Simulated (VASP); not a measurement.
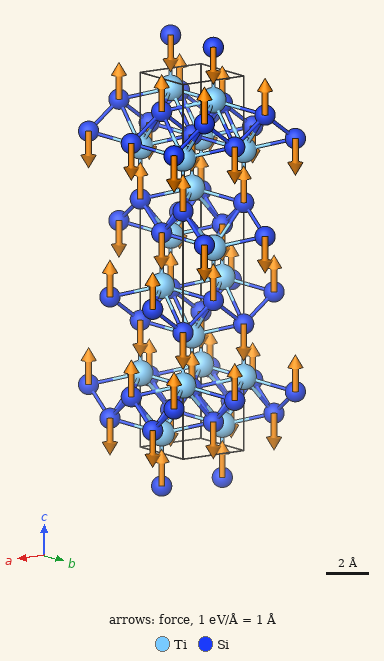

Starting geometry of solid TiSi (a generated structure, set up in I4_1/amd) with the computed forces as orange arrows. Style: ball-and-stick. Shown: the conventional cell (2 times the calculation's cell), from a free direction. Lengths and directions refer to the drawn axes.

The run lets cell and atoms move.

All numbers below come from Kohn-Sham DFT of a periodic cell, PBE, VASP PAW PBE potentials, recommended (VASP 6.6.1).

Input
```
PREC     = Normal         # precision mode
ENCUT    = 520            # plane-wave cutoff, eV
EDIFF    = 1E-4           # SCF threshold, eV
ISMEAR   = 0              # smearing method
SIGMA    = 0.15           # smearing width, eV
LREAL    = F              # projectors in reciprocal space
LASPH    = T              # aspherical terms in the spheres
NELM     = 60             # most SCF steps
ALGO     = Fast           # electronic algorithm
ISIF     = 3              # what is computed and relaxed
LWAVE    = F              # write WAVECAR
LCHARG   = F              # write CHGCAR
GGA      = PE             # functional
IBRION   = 2              # ionic algorithm
NSW      = 24             # ionic steps
EDIFFG   = -0.08          # ionic threshold
KPAR     = 2
```

Run as
```bash
cat potpaw_PBE.64/Ti_sv/POTCAR potpaw_PBE.64/Si/POTCAR > POTCAR
mpirun -np 2 vasp_std > vasp.out
```

Is this structure relaxed? If not, where do the atoms go?

It isn't relaxed: the largest force vector, on Si atoms, is 1.84 eV/Å. The atoms end up moving mostly along the starting forces (cosine between the two patterns 1.00). After 4 geometry steps the energy has fallen by 54.7 meV per atom. Largest force component: 1.8 eV/Å at the start, 0.072 eV/Å at the end. Pressure: 7.34 GPa at the start and 0.74 GPa at the end. The largest moves relative to the cell, 0.086 Å, are those of Si atoms. By element the largest moves are Si 0.086 Å, Ti 0.008 Å. Cell: a = b 3.550 → 3.558 Å (+0.2 %), c 18.300 → 18.816 Å (+2.8 %). Volume +3.3 %. Among the contacts that change: Si–Si 2.233 → 2.369 Å, Si–Ti 2.670 → 2.787 Å, Ti–Ti 3.177 → 3.254 Å, Ti–Ti 3.172 → 3.201 Å. The space group stays I4_1/amd (No. 141).

Cost: the PBE cell relaxation behind this (8 atoms in its input) took 19 min of wall time on 2 MPI ranks of AMD EPYC 9R45 (Zen 5). The host was shared, so the time is rough.
